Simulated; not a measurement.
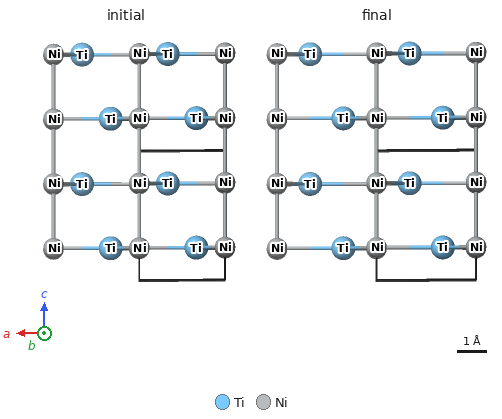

The structure of solid TiNi (a generated structure, set up in P6_3/mmc) (coarse preliminary run) before (left) and after (right) a relaxation, at one scale.

The picture is a ball-and-stick view of the cell of the calculation, repeated 2 × 1 × 2 with one cell outlined, seen from a free direction.

The calculation used DFT PBE, scalar-relativistic, plane waves, PAW.

The input:
```yaml
crystal:
  lattice:
    - [3.44797914, 0.0, 0.0]
    - [-1.72398957, 2.98603753, 0.0]
    - [0.0, 0.0, 4.51484711]
  atoms:
    - { symbol: Ti, position: [0.66666667, 0.33333333, 0.75] }
    - { symbol: Ti, position: [0.33333333, 0.66666667, 0.25] }
    - { symbol: Ni, position: [0.0, 0.0, 0.25], spin: 2.0 }
    - { symbol: Ni, position: [0.0, 0.0, 0.75], spin: 2.0 }
basis:
  ecutwfc: 420
kpoints:
  mp_grid: { grid: [6, 6, 4] }
hamiltonian:
  xc: pbe
scf:
  occupations: { method: gaussian, width: 0.1 }
  lower_state_search: "off"
output:
  forces: true
  stress: true
  eigenvalues: true
  populations: true
magnetization:
  spin_polarized: true
relax:
  adjacent_minimum: "off"
  f_tol: 0.04
  max_steps: 70
  cell: { stress_tol: 0.4 }
```

Command:
```bash
dft run input.yaml --threads 1 --pin off --max-ram 2560MiB --backend cpu --events-out ev --progress --plain --runs-dir out
```

What changed between the two?

The atoms keep their places relative to the cell (all moves are under 0.005 Å). The volume changes by +34.9 %, with a = b 3.448 → 4.000 Å (+16.0 %), c 4.515 → 4.525 Å (+0.2 %). Near-neighbour distances that change, for instance: Ti1–Ni4 1.991 → 2.310 Å, Ti1–Ti2 3.010 → 3.233 Å, Ni3–Ni4 2.257 → 2.263 Å. The space group stays P6_3/mmc (No. 194). Over 7 accepted moves (9 points after the start) the energy falls by 1011 meV per atom. All forces vanish by symmetry, so only the cell relaxes. Pressure: 77.98 GPa at the start and 0.01 GPa at the end. At 2 points the geometry stayed and the basis and grid were re-selected for the new cell (energy shift of 31.5 meV per atom at most each time). The program noted that the starting moments weren't kept.

The PBE cell relaxation behind this (4 atoms in its input) needed 45 s of wall time on one thread of Arm Neoverse V2, with a peak memory of 0.4 GiB. The host was shared, so the time is rough. The program was a development build.
